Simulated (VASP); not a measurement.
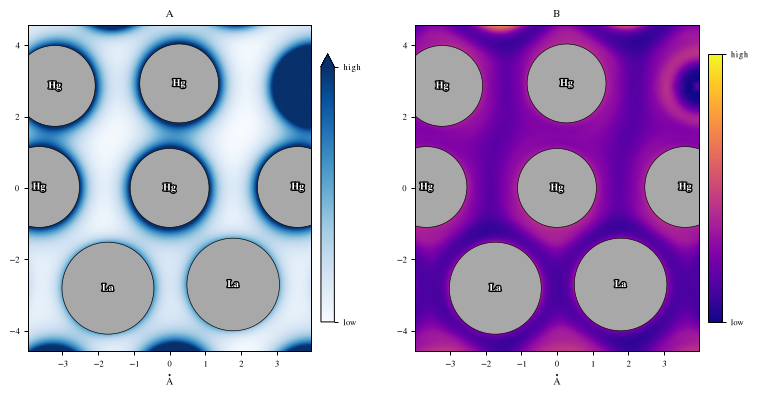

LaHg$_{2}$: 2 fields on the (11̄0) plane of the conventional cell, with unlabelled colour scales. Grey discs cover the atomic cores.

Space group P1; a generated structure, not necessarily the stable one; not relaxed (largest force 1.1 eV/Å); computed pressure about 5 GPa in this cell.

Level of theory: Kohn-Sham DFT of a periodic cell, PBE, VASP PAW PBE potentials, recommended (VASP).

**The panels show electron localisation function and valence pseudo-density in some order. Assign them.**

Panel A: valence pseudo-density. Panel B: electron localisation function. From the grid: La–Hg (3.24 Å): ρ at the midpoint is about 0.17 e/Å³; the ELF is about 0.15 at the midpoint; no shared electron pair shows on this line. La–La (3.51 Å): ρ at the midpoint is about 0.12 e/Å³; the ELF is about 0.10 at the midpoint (no localised pair shows between them).

The PBE single point behind this (6 atoms in its input) took 81 s of wall time on one MPI rank of AMD EPYC 9R45 (Zen 5). The command was `mpirun -np 1 vasp_std > vasp.out`. The host was shared with other jobs.
